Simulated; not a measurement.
**Geometry relaxation of BiSe$_{3}$ (part 2 of 2)**

Continued. System: BiSe$_{3}$ (Pm-3m, 4 atoms in the cell). Method: DFT, r2SCAN, plane waves, PAW, no spin polarisation; cutoff 700 eV, 10×10×10 k-mesh, Gaussian smearing of 0.1 eV. The structure was made by swapping elements on the sites of another compound; it need not be a known phase.

Geometry of the input (Å; fractional positions):
```
4.5478  0.0000  0.0000
0.0000  4.5478  0.0000
0.0000  0.0000  4.5478
Bi 0.0000  0.0000  0.0000
Se 0.0000  0.5000  0.5000
Se 0.5000  0.0000  0.5000
Se 0.5000  0.5000  0.0000
```

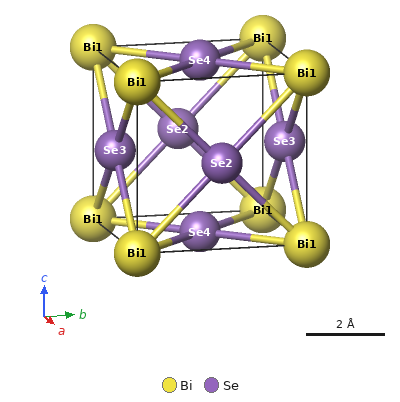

**Figure 1.** The geometry at step 2 of the log (ball-and-stick view of the cell of the calculation, seen slightly off an axis; atoms are numbered from 1 in the order of the input).

### The program's output, continued
```
SCF iter   1: F=—  HF=-28843.456985 eV  |F-HF|=—  |Δ(HF+E_count)|=         —  Δρ=4.02e-4  dr2=4.81e-4  dr2_τ=3.10e-4  ethr=8.51e-7  ⟨swp⟩=2.0  Hψ=9593  notcnv=0
preconditioner: auto → Kerker (q_TF=auto, 2.556 Å⁻¹)  [metal: Δε(μ)=0.002 eV  Ē_g=9.987 eV  σ=0.100 eV  W_gap=0.01  n_scr=26 (ndim 8)  ℏωp=18.5 eV  f_vac=0.000  D(μ)=4.74/eV (n_scr^D=32)]
SCF iter   2: F=—  HF=-28843.458031 eV  |F-HF|=—  |Δ(HF+E_count)|=   1.05e-3  Δρ=1.36e-4  dr2=1.64e-5  dr2_τ=5.82e-6  ethr=7.63e-7  ⟨swp⟩=2.0  Hψ=2773  notcnv=0
SCF iter   3: F=—  HF=-28843.458038 eV  |F-HF|=—  |Δ(HF+E_count)|=   7.16e-6  Δρ=8.68e-5  dr2=7.62e-6  dr2_τ=8.43e-8  ethr=2.61e-8  ⟨swp⟩=3.0  Hψ=4135  notcnv=0
SCF iter   4: F=—  HF=-28843.458038 eV  |F-HF|=—  |Δ(HF+E_count)|=   2.20e-7  Δρ=2.74e-5  dr2=9.89e-7  dr2_τ=1.45e-8  ethr=1.21e-8  ⟨swp⟩=2.5  Hψ=2768  notcnv=0
SCF iter   5: F=-28843.458038 eV  HF=-28843.458038 eV  |F-HF|=1.11e-8  |Δ(HF+E_count)|=   2.21e-8  Δρ=1.03e-5  dr2=8.34e-8  dr2_τ=1.35e-9  ethr=6.18e-10  ⟨swp⟩=5.4  Hψ=8189  notcnv=0
SCF 3 converged in 5 iterations: F = -28843.458038 eV  dr2 = 8.34e-8
relax step   3: F+E_penalty+E_count = -28843.45803844 eV  Δ(F+E_penalty+E_count) = -6.514e-4 eV  max|allowed force component| = 4.076e-30 eV/Å  Δτ_max = 0.0000 Å  P = -0.007 GPa  Ω = 93.128 Å³  energy of the carried Pulay correction = +3.044e-5 eV  (5 SCF iters, dr2 threshold 3.89e-7 eV, accepted)
Initial wavefunctions: pseudopotential atomic-orbital guess (no wavefunctions were taken with the density)
iter 1 solved again at ethr=1.51e-8 eV; its pass at ethr=3.10e-3 eV (dr2=9.50e-6 eV) is discarded
SCF iter   1: F=—  HF=-28843.458015 eV  |F-HF|=—  |Δ(HF+E_count)|=         —  Δρ=1.12e-5  dr2=8.54e-8  dr2_τ=1.14e-8  ethr=1.51e-8  ⟨swp⟩=3.8  Hψ=15139  notcnv=0
preconditioner: auto → Kerker (q_TF=auto, 2.556 Å⁻¹)  [metal: Δε(μ)=0.003 eV  Ē_g=9.988 eV  σ=0.100 eV  W_gap=0.02  n_scr=26 (ndim 8)  ℏωp=18.5 eV  f_vac=0.000  D(μ)=4.73/eV (n_scr^D=32)]
SCF iter   2: F=—  HF=-28843.458009 eV  |F-HF|=—  |Δ(HF+E_count)|=   6.20e-6  Δρ=7.34e-6  dr2=4.42e-8  dr2_τ=1.51e-9  ethr=1.36e-10  ⟨swp⟩=2.0  Hψ=3279  notcnv=0
SCF iter   3: F=—  HF=-28843.458009 eV  |F-HF|=—  |Δ(HF+E_count)|=   1.52e-8  Δρ=1.35e-6  dr2=2.54e-9  dr2_τ=7.83e-11  ethr=7.01e-11  ⟨swp⟩=2.0  Hψ=2772  notcnv=0
SCF iter   4: F=—  HF=-28843.458009 eV  |F-HF|=—  |Δ(HF+E_count)|=  4.47e-10  Δρ=5.32e-7  dr2=4.81e-10  dr2_τ=9.69e-12  ethr=4.03e-12  ⟨swp⟩=2.0  Hψ=3887  notcnv=0
SCF iter   5: F=—  HF=-28843.458009 eV  |F-HF|=—  |Δ(HF+E_count)|=  1.16e-10  Δρ=1.89e-7  dr2=5.55e-11  dr2_τ=4.61e-12  ethr=1.00e-12  ⟨swp⟩=2.0  Hψ=3889  notcnv=0
SCF iter   6: F=-28843.458009 eV  HF=-28843.458009 eV  |F-HF|=1.46e-11  |Δ(HF+E_count)|=  3.27e-11  Δρ=9.04e-8  dr2=1.14e-11  dr2_τ=1.54e-13  ethr=1.00e-12  ⟨swp⟩=4.6  Hψ=6439  notcnv=0
SCF 4 converged in 6 iterations: F = -28843.458009 eV  dr2 = 1.14e-11
relax step   4: F+E_penalty+E_count = -28843.45800887 eV  Δ(F+E_penalty+E_count) = +2.957e-5 eV  max|allowed force component| = 2.367e-30 eV/Å  Δτ_max = 0.0000 Å  P = -0.007 GPa  Ω = 93.128 Å³  stress off target by 6.89e-3 GPa  SCF on the basis re-selected at this cell (its energy is not comparable with the rows above)  (6 SCF iters)
basis re-selected at this cell: Δ(F+E_penalty+E_count) = +2.957e-5 eV, ΔP = +0.000 GPa vs the last step (what re-selecting the basis moved, of the pressure what is left beyond the Pulay correction that the steps carried, after the strain that the cell walked since its last selection, with what the two solves' SCF thresholds leave and, on support functions, any second-order correction that the steps lacked; it is no measure of the basis error at this ecutwfc). This SCF's stress stands 6.89e-3 GPa from its target on what of the cell is left free (relax.cell.stress_tol is 5.00e-2 GPa) and its largest allowed force component is 2.37e-30 eV/Å (relax.f_tol is 1.00e-3 eV/Å): within both
SCF converged after 6 iterations
Free energy (F): -28843.458009 eV
Harris-Foulkes:  -28843.458009 eV  (|F-HF|=1.46e-11)
Internal energy: -28843.434374 eV  (E = F + TS)
E sigma→0 (E₀):  -28843.446191 eV
Entropy (-TS):   -0.023635 eV (-5.909 meV/atom)
Fermi energy:    10.901546 eV
--- Per-component energies (eV) ---
  E_band       = -1165.694714
  E_kinetic    = 652.162782
  E_local      = -7812.750127  (includes V_loc(G=0)·N_el)
  E_nonlocal   = -1219.891356
  E_hartree    = 3669.008716
  E_xc         = -433.639986
  E_vxc        = -470.717105  (∫ρ·V_xc dr)
  E_paw        = -16465.041716  (= ΣΔE_a)
  E_vpaw       = 321.337687  (= ΣTr[D̂ρ^β])
  E_aug_tail   = -0.000169  (compensation charges beyond the density's cutoff)
  E_vtau       = 26.146292  (kinetic-family band-sum trace: ∫τ·v_τ [+ j·A + Jᵃ·Aᵃ] dr)
  E_ewald      = -7228.863753
  E_core_change = -4.418764  (= ΣΔE_core)
  E_smearing   = -0.023635  (= −TS)
  E_closure    = 0.000000  (closes the sum)
  Σ components = -28843.458009   (vs F -28843.458009, Δ=0.00e0)
--- Forces (eV/Å), atoms counted from 1 ---
  atom   1  Bi     0.00000000     0.00000000     0.00000000
  atom   2  Se     0.00000000    -0.00000000    -0.00000000
  atom   3  Se     0.00000000    -0.00000000     0.00000000
  atom   4  Se     0.00000000     0.00000000     0.00000000
  max |Σ_I F_I| component: 4.08e-30 eV/Å
--- Stress (GPa, compression-positive) ---
       -0.006890      -0.000000      -0.000000
       -0.000000      -0.006890      -0.000000
       -0.000000       0.000000      -0.006890
  P = ⅓ Tr σ = -0.0069 GPa (-0.069 kbar)
--- Band table (eV; the first three rows and the last of 56) ---
  k-point 0: bands = ["-37.9145", "-37.9100", "-37.9100", "-37.9044", "-37.9044", "-37.9044", "-37.8950", "-37.8950", "-37.8950", "-37.8687", "-37.8687", "-37.8687", "-37.8678", "-37.8678", "-37.8629", "-13.5166", "-13.5166", "-13.5040", "-13.5040", "-13.5040", "-4.9205", "-1.1969", "-1.1969", "0.9293", "5.4177", "5.4177", "5.4177", "9.6009", "9.6009", "9.6009", "10.9213", "10.9213", "10.9213", "15.1179", "15.1179", "15.1179", "16.0725", "16.0725"]
  k-point 1: bands = ["-37.9144", "-37.9101", "-37.9100", "-37.9044", "-37.9042", "-37.9042", "-37.8952", "-37.8952", "-37.8950", "-37.8687", "-37.8687", "-37.8687", "-37.8678", "-37.8677", "-37.8630", "-13.5165", "-13.5157", "-13.5044", "-13.5044", "-13.5040", "-4.8572", "-1.3153", "-1.1910", "0.8287", "5.4912", "5.4912", "5.7238", "9.4816", "9.5165", "9.5165", "10.7350", "10.8298", "10.8298", "14.6770", "14.8944", "14.8944", "16.3541", "16.3700"]
  k-point 2: bands = ["-37.9141", "-37.9104", "-37.9100", "-37.9044", "-37.9035", "-37.9035", "-37.8959", "-37.8959", "-37.8950", "-37.8687", "-37.8687", "-37.8687", "-37.8678", "-37.8674", "-37.8633", "-13.5161", "-13.5133", "-13.5055", "-13.5055", "-13.5040", "-4.6689", "-1.6680", "-1.1754", "0.6502", "5.7100", "5.7100", "6.5061", "9.1717", "9.1717", "9.1987", "10.3115", "10.7554", "10.7554", "13.7719", "14.3872", "14.3872", "16.8519", "17.1802"]
  k-point 55: bands = ["-37.9117", "-37.9117", "-37.9117", "-37.9002", "-37.9002", "-37.9002", "-37.8992", "-37.8992", "-37.8992", "-37.8704", "-37.8678", "-37.8678", "-37.8658", "-37.8658", "-37.8658", "-13.5148", "-13.5148", "-13.5148", "-13.5003", "-13.5003", "-2.1949", "-2.1949", "-2.1949", "-0.2885", "4.5134", "4.5134", "4.5134", "4.8651", "11.8745", "11.8745", "11.8745", "12.2362", "12.2362", "15.2325", "15.2325", "15.2325", "19.5273", "19.5273"]
--- Relaxed structure (3 steps of the walk, 3 accepted, 1 SCFs on fresh bases) ---
  F+E_penalty+E_count = -28843.45800887 eV   max|allowed force component| = 2.367e-30 eV/Å   (the final SCF, on the basis selected at the relaxed cell)
  cell:  # Å, volume = 93.1283 Å³
    - [4.532737345896826, -1.2839532962581572e-34, 1.925929944387236e-34]
    - [-1.2839532962581572e-34, 4.532737345896826, -6.419766481290786e-35]
    - [-6.419766481290786e-35, -6.419766481290786e-35, 4.532737345896826]
  atoms:
    - { symbol: Bi, position: [-5.1281845438258256e-36, 1.5439695400779138e-36, 1.1028353857696877e-37] }
    - { symbol: Se, position: [1.7093948479428816e-36, 0.5, 0.5] }
    - { symbol: Se, position: [0.5, -6.617012314605608e-37, 0.5] }
    - { symbol: Se, position: [0.5, 0.5, 5.514176928848448e-37] }
```

### Trajectory as extended XYZ (Å, eV, eV/Å), 4 frames, from step=1 to step=4
```
4
Lattice="4.5478 0.0000 0.0000 0.0000 4.5478 0.0000 0.0000 0.0000 4.5478" Properties=species:S:1:pos:R:3:forces:R:3 step=1 energy=-28843.45609 pressure_GPa=-0.65
Bi    0.0000    0.0000    0.0000    0.0000   0.0000   0.0000
Se    0.0000    2.2739    2.2739    0.0000   0.0000   0.0000
Se    2.2739    0.0000    2.2739    0.0000   0.0000   0.0000
Se    2.2739    2.2739    0.0000    0.0000   0.0000   0.0000
4
Lattice="4.5237 0.0000 0.0000 0.0000 4.5237 0.0000 0.0000 0.0000 4.5237" Properties=species:S:1:pos:R:3:forces:R:3 step=2 energy=-28843.45739 pressure_GPa=0.39
Bi    0.0000    0.0000    0.0000    0.0000   0.0000   0.0000
Se    0.0000    2.2618    2.2618    0.0000   0.0000   0.0000
Se    2.2618    0.0000    2.2618    0.0000   0.0000   0.0000
Se    2.2618    2.2618    0.0000    0.0000   0.0000   0.0000
4
Lattice="4.5327 0.0000 0.0000 0.0000 4.5327 0.0000 0.0000 0.0000 4.5327" Properties=species:S:1:pos:R:3:forces:R:3 step=3 energy=-28843.45804 pressure_GPa=-0.01
Bi    0.0000    0.0000    0.0000    0.0000   0.0000   0.0000
Se    0.0000    2.2664    2.2664    0.0000   0.0000   0.0000
Se    2.2664    0.0000    2.2664    0.0000   0.0000   0.0000
Se    2.2664    2.2664    0.0000    0.0000   0.0000   0.0000
4
Lattice="4.5327 0.0000 0.0000 0.0000 4.5327 0.0000 0.0000 0.0000 4.5327" Properties=species:S:1:pos:R:3:forces:R:3 step=4 energy=-28843.45801 pressure_GPa=-0.01
Bi    0.0000    0.0000    0.0000    0.0000   0.0000   0.0000
Se    0.0000    2.2664    2.2664    0.0000   0.0000   0.0000
Se    2.2664    0.0000    2.2664    0.0000   0.0000   0.0000
Se    2.2664    2.2664    0.0000    0.0000   0.0000   0.0000
```

### Summary

```csv
quantity,value
outcome,converged
space group (tolerance 0.01 Å),Pm-3m (221)
electrons treated,63
free energy,−28843.4580 eV
Fermi energy,10.902 eV
gap on the k-point mesh,none (metallic)
pressure,−0.01 GPa
final volume,93.13 Å³
largest force (length of the vector) at the end,under 0.001 eV/Å
final cell,"a = 4.533 Å, b = 4.533 Å, c = 4.533 Å, α = 90.00°, β = 90.00°, γ = 90.00°"
hardware,"1 thread of Intel Xeon (Granite Rapids), 192 GiB of memory available, shared host"
wall time,68 s
peak memory,0.89 GiB
```

### Remarks

Settings noted for this run: relax.f_tol set to 0.001 (from 0.01); relax.max_displacement set to 0.1; basis.ecutwfc set to 700 eV (from 500). Spin–orbit coupling is left out, which matters for Bi.
